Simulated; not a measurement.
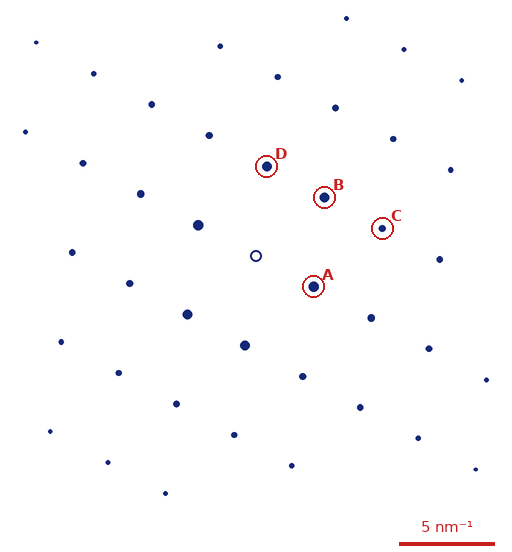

Computed electron diffraction pattern, 80 kV, single scattering only, B = 0.5 Å². The zone axis points towards the electron source and the pattern is seen from the source side.

Crystal: NdN, space group P-6m2 (No. 187), a = 3.35 Å, c = 3.06 Å (hexagonal axes). Structure: the geometry relaxed at fixed volume with DFT PBEsol, scalar-relativistic, plane waves, PAW; the starting structure was generated, so it need not be a known form of this composition.

```cif
data_structure
_symmetry_space_group_name_H-M 'P-6m2'
_symmetry_Int_Tables_number 187
_cell_length_a 3.3452
_cell_length_b 3.3452
_cell_length_c 3.0602
_cell_angle_alpha 90.000
_cell_angle_beta 90.000
_cell_angle_gamma 120.000
_cell_volume 29.66
loop_
_atom_site_label
_atom_site_type_symbol
_atom_site_symmetry_multiplicity
_atom_site_Wyckoff_symbol
_atom_site_fract_x
_atom_site_fract_y
_atom_site_fract_z
_atom_site_occupancy
Nd1 Nd 1 a 0.00000 0.00000 0.00000 1
N1 N 1 f 0.66667 0.33333 0.50000 1
```

Spot A is indexed 0 -1 0 and spot B 1 -1 -1.

### Index the other marked spots.

C = A + B = 1 -2 -1 (d = 1.468 Å). D = −A + B = 1 0 -1 (d = 2.104 Å).

### Which zone axis is this?

The cross product of A and B is parallel to [101]; every spot obeys hu + kv + lw = 0.

### What are the spacings of A and B and the angle between them?

d(A) = 2.897 Å, d(B) = 2.104 Å, and the angle is 68.7°.

Time and hardware: the PBEsol fixed-volume relaxation behind this (2 atoms in its input) needed 31 s (wall time) on 4 threads (processor not recorded). The program was a development build.
